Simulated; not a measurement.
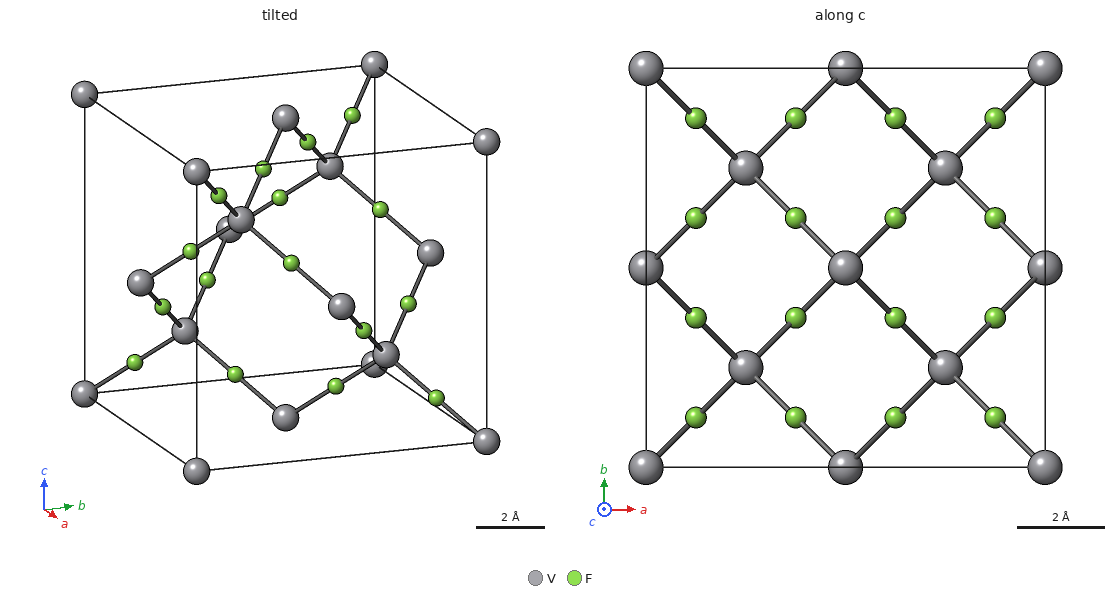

View slightly off an axis and along the c axis, drawn as a ball-and-stick model. The frame is the conventional unit cell; atoms at its boundary are shown with their periodic copies. Cell: a = 9.20 Å, b = 9.20 Å, c = 9.20 Å, α = 90.00°, β = 90.00°, γ = 90.00°.

The structure comes from a structure type filled with these elements by a generator (whether the compound takes this form wasn't checked). Earlier steps of the study may have refined or changed the cell and positions. It was the input of a calculation with the program.

What structure is drawn here?

Answer. It has the composition VF$_{2}$. The symmetry is that of Fd-3m (No. 227), on a face-centred cubic lattice. In the cell are 8 V, 16 F, which makes 8 formula units. Each V atom is coordinated by four F in a tetrahedral arrangement at about 2.0 Å. The neighbours of F are two V in a linear arrangement at about 2.0 Å. The bonds build a three-dimensional framework.

Setup: DFT PBE, scalar-relativistic, plane waves, PAW; a cutoff energy of 420 eV, k-points about 0.15 Å⁻¹ apart, Gaussian smearing of 0.1 eV, collinear spins.

Which atoms carry magnetic moments in this run, and how do they order?

Answer. The state reached is ferromagnetic. Sizes: V 2.2 μB; net moment 6.0 μB in the run's cell of 6 atoms.

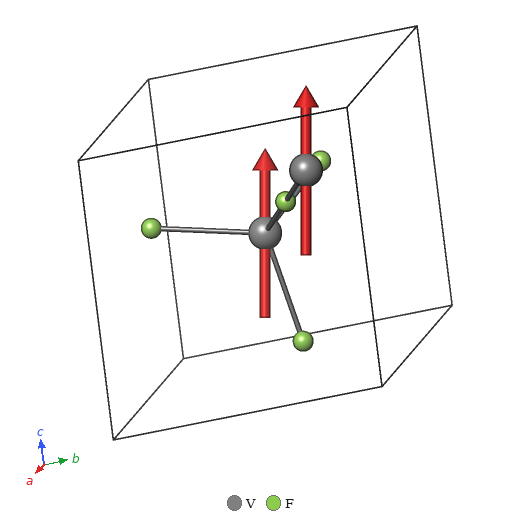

Site moments above 0.25 μB as arrows, small induced ones on non-metal atoms left out (red along the largest or up, blue against, purple across). The run's cell of 6 atoms is drawn, so axes and origin can differ from the first picture.

Predict the gap.

Answer. No gap: in this calculation bands cross the Fermi level.

How are the electrons shared out in a Bader analysis?

Answer. V +1.56 e; F -0.78 e.

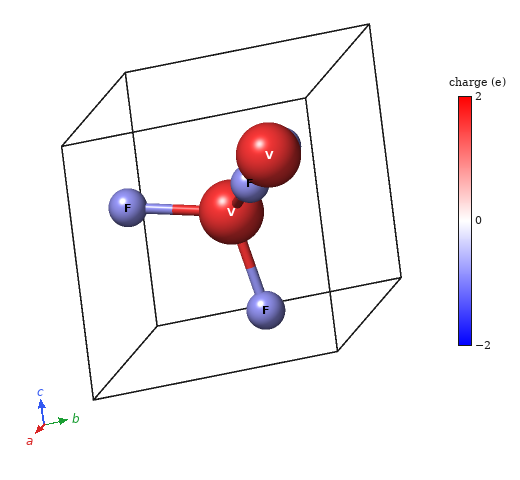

The atoms coloured by those charges. The run's cell of 6 atoms is drawn, so axes and origin can differ from the first picture.

Is this the optimised geometry for these settings?

Answer. Yes. All forces vanish to within 0.01 eV/Å. The pressure is 0.0 GPa, close to zero.

Timing: the run behind this (6 atoms in its input, 3 SCF iterations) took 2.2 min on one thread of Arm Neoverse V1, with a peak memory of 0.86 GiB. Launch command: `dft run input.yaml --threads 1 --pin off --max-ram 2560MiB --backend cpu --events-out ev --progress --plain --runs-dir out`. The host was shared, so the time is rough. The program was a development build.
